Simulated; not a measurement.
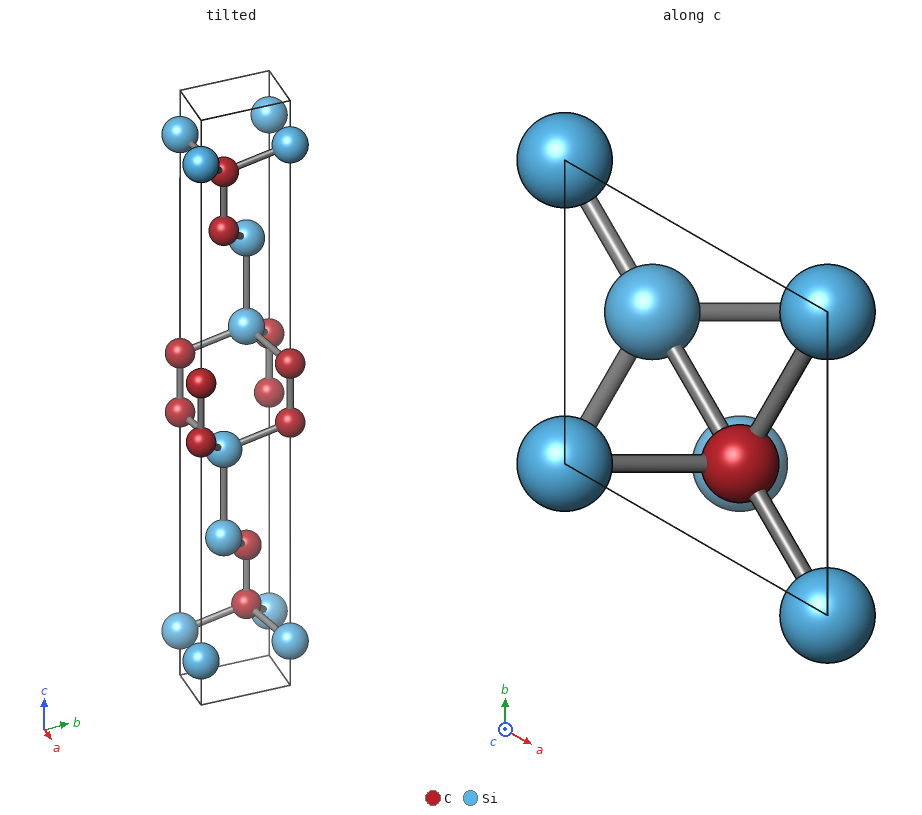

Ball-and-stick representation of a periodic structure, projected slightly off an axis and along the c axis. The edges of the conventional unit cell are marked.

SiC, space group R-3m (No. 166), a = 3.195 Å, b = 3.195 Å, c = 16.543 Å, α = 90.00°, β = 90.00°, γ = 120.00°. The model was built from a structure type filled with these elements by a generator (whether the compound takes this form wasn't checked). The cell was then strained or its atoms displaced on purpose. An electronic-structure calculation with the program was run on it.

This one geometry was computed with an electronic-structure code (DFT, plane waves, PAW) at three levels of theory: r2SCAN, PBE and HSE06. It was relaxed with r2SCAN and then strained.

### Which level gives the highest pressure at this volume, and what does that say about its equilibrium volume?

Highest: PBE (-14.8 GPa), which points to the largest equilibrium volume. Lowest, with the smallest volume: HSE06 (-19.3 GPa). Levels within 0.5 GPa of each other can't be told apart.

### How does the band gap change with the level of theory?

PBE: a gap of 0.76 eV, indirect; r2SCAN: a gap of 0.94 eV, indirect; HSE06: a gap of 1.51 eV, indirect.

### Collect the results in a table.

| level | cutoff (eV) | k-mesh of the run's cell | gap (eV) | pressure (GPa) |
| --- | --- | --- | --- | --- |
| r2SCAN | 500 | 10×10×10 | 0.94 | -17.5 |
| PBE | 420 | 10×10×10 | 0.76 | -14.8 |
| HSE06 | 420 | 6×6×6 | 1.51 | -19.3 |

Gaps are taken on the k-mesh, the band path or extra points of each run.

Wall times with 4 atoms in the input: PBE single point, 1.4 s; r2SCAN single point, 3.3 s; HSE06 single point, 45 s. They ran on 4 threads (processor not recorded). Each time covers all that its run computed. The program was a development build.
